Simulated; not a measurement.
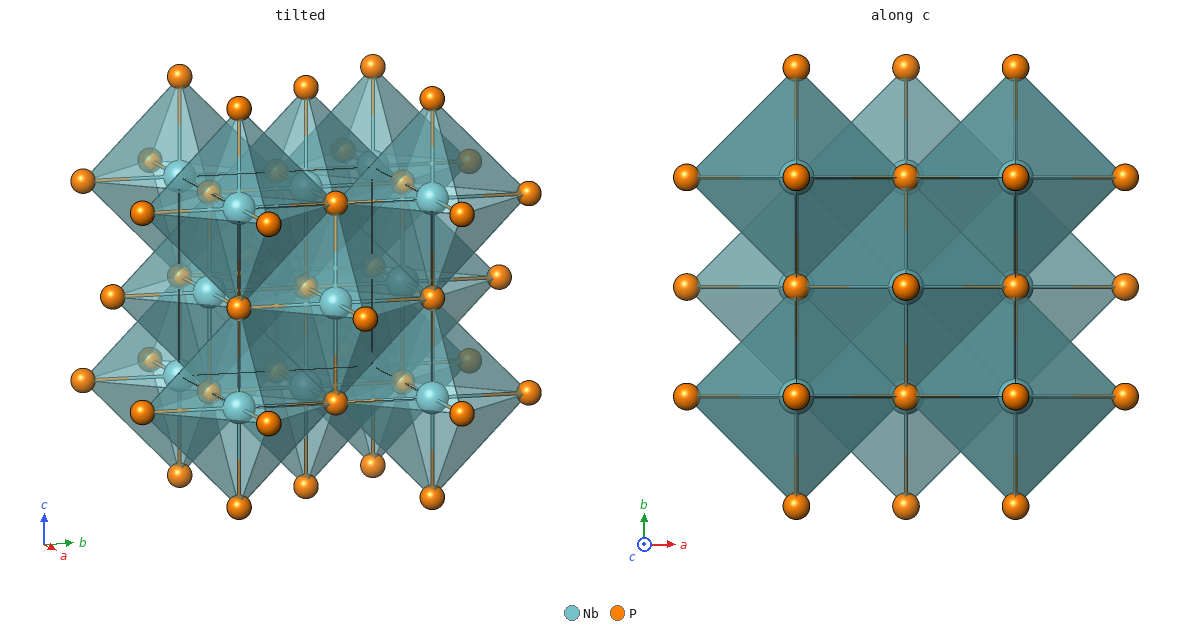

Shown here is a polyhedral view of the crystal, taken slightly off an axis and along the c axis. Thin lines show the conventional unit cell, with boundary atoms drawn in all their periodic places. Some neighbours outside the box are added. Cell: a = 5.10 Å, b = 5.10 Å, c = 5.10 Å, α = 90.00°, β = 90.00°, γ = 90.00°.

The geometry is that of a generated cell, made by putting these elements into a known structure type (the compound may or may not exist in this form), without relaxation. A calculation with the program used it as input.

Q: Notes on the structure:

A: It has the composition NbP. The atoms follow space group Fm-3m (No. 225); the Bravais lattice is face-centred cubic. Its structure type: rock salt (NaCl type). With Z = 4, the cell contains 4 Nb, 4 P. The polyhedra are NbP6 octahedra; they share corners and edges. The Nb atoms are each bonded to six P in an octahedral arrangement at about 2.6 Å. P is coordinated by six Nb in an octahedral arrangement at about 2.6 Å.

Electronic-structure method: DFT, PAW plane waves, PBE+U. Parameters: plane-wave cutoff 420 eV, k-points about 0.34 Å⁻¹ apart, Fermi-Dirac smearing of 0.1 eV, U_eff = 3.19 eV on Nb d, collinear spins.

Q: Which atoms carry magnetic moments in this run, and how do they order?

A: The state reached is antiferromagnetic. Sizes: Nb 1.0 μB; net moment 0.0 μB in the run's cell of 4 atoms.

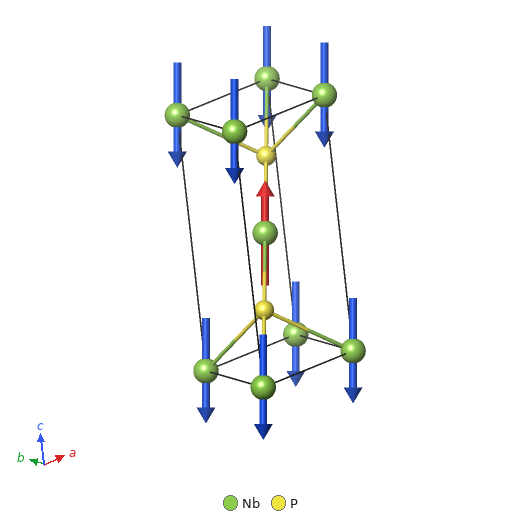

Site moments above 0.25 μB as arrows, small induced ones on non-metal atoms left out (red along the largest or up, blue against, purple across). The run's cell of 4 atoms is drawn in a reduced setting, so axes and origin can differ from the first picture.

Q: What is the band gap, if any?

A: A metal: bands cross the Fermi level.

Q: Predict the Bader charges.

A: Nb +1.32 e; P -1.32 e.

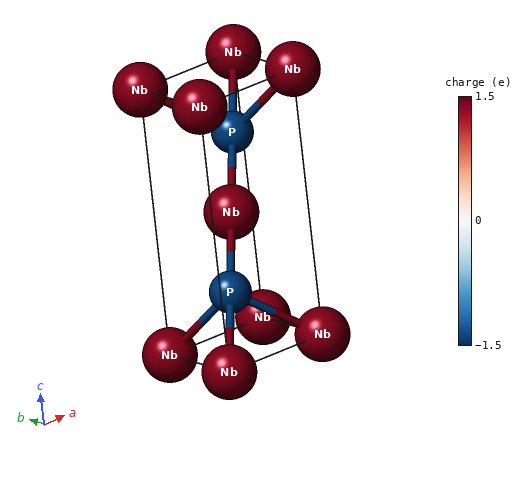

The atoms coloured by those charges. The run's cell of 4 atoms is drawn in a reduced setting, so axes and origin can differ from the first picture.

Q: Has the structure come to rest?

A: No. All forces vanish to within 0.01 eV/Å. The pressure is 7.9 GPa, so the cell would expand. The stress isn't hydrostatic: its largest component is 10.7 GPa in size.

Run time: the run behind this (4 atoms in its input) took 1.8 min of wall time on one thread (processor not recorded). The program was a development build.
